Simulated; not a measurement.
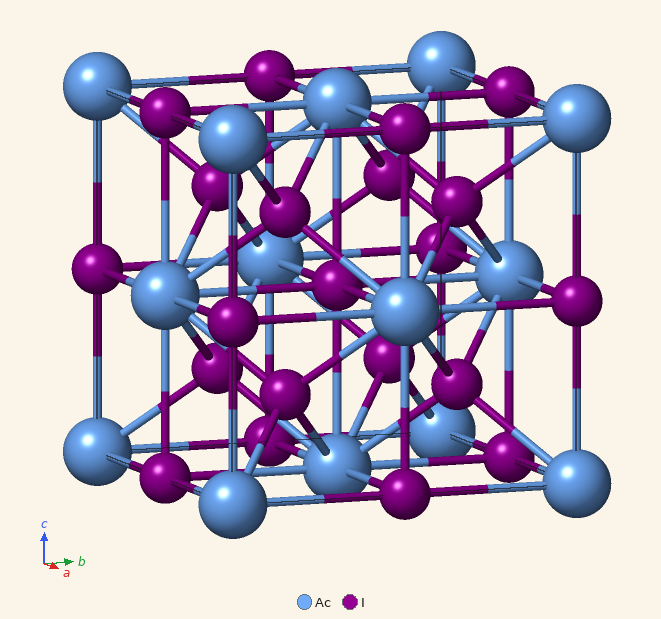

The image is a ball-and-stick drawing of a crystal, viewed slightly off an axis. The conventional unit cell is outlined; an atom on or near a face, edge or corner is repeated at each equivalent position.

AcI3, D0₃ (BiF₃ or Fe₃Al type), space group Fm-3m (No. 225), a = 8.357 Å, b = 8.357 Å, c = 8.357 Å, α = 90.00°, β = 90.00°, γ = 90.00°. The initial geometry was a structure type filled with these elements by a generator (whether the compound takes this form wasn't checked). Earlier steps of the study may have refined or changed the cell and positions. The program was used for an electronic-structure calculation on it.

This one geometry was computed with an electronic-structure code (DFT, plane waves, PAW) at five levels of theory: LDA, PBE, PBEsol, r2SCAN and PBE with spin-orbit coupling.

**Which level gives the highest pressure at this volume, and what does that say about its equilibrium volume?**

Highest: PBE (0.0 GPa), r2SCAN (0.2 GPa) and PBE with spin-orbit coupling (0.0 GPa), which points to the largest equilibrium volume. Lowest, with the smallest volume: LDA (-3.4 GPa). Levels within 0.5 GPa of each other can't be told apart.

**How does the band gap change with the level of theory?**

PBE with spin-orbit coupling: a gap of 1.45 eV on the k-mesh; LDA: a gap of 1.52 eV on the k-mesh; PBEsol: a gap of 1.55 eV on the k-mesh; PBE: a gap of 1.62 eV on the k-mesh; r2SCAN: a gap of 1.98 eV on the k-mesh.

**Collect the results in a table.**

| level | cutoff (eV) | k-mesh of the run's cell | gap (eV) | pressure (GPa) |
| --- | --- | --- | --- | --- |
| LDA | 600 | 8×8×8 | 1.52 | -3.4 |
| PBE | 600 | 8×8×8 | 1.62 | 0.0 |
| PBEsol | 600 | 8×8×8 | 1.55 | -2.3 |
| r2SCAN | 600 | 8×8×8 | 1.98 | 0.2 |
| PBE with spin-orbit coupling | 600 | 8×8×8 | 1.45 | 0.0 |

Gaps are taken on the k-mesh or band path of each run.

Wall-clock times with 4 atoms in the input: PBE single point, 13 s; LDA single point, 14 s; PBEsol single point, 19 s; r2SCAN single point, 25 s; PBE single point with spin-orbit coupling, 1.9 min. They ran on 2 threads (processor not recorded). Each time covers all that its run computed. The program was a development build.
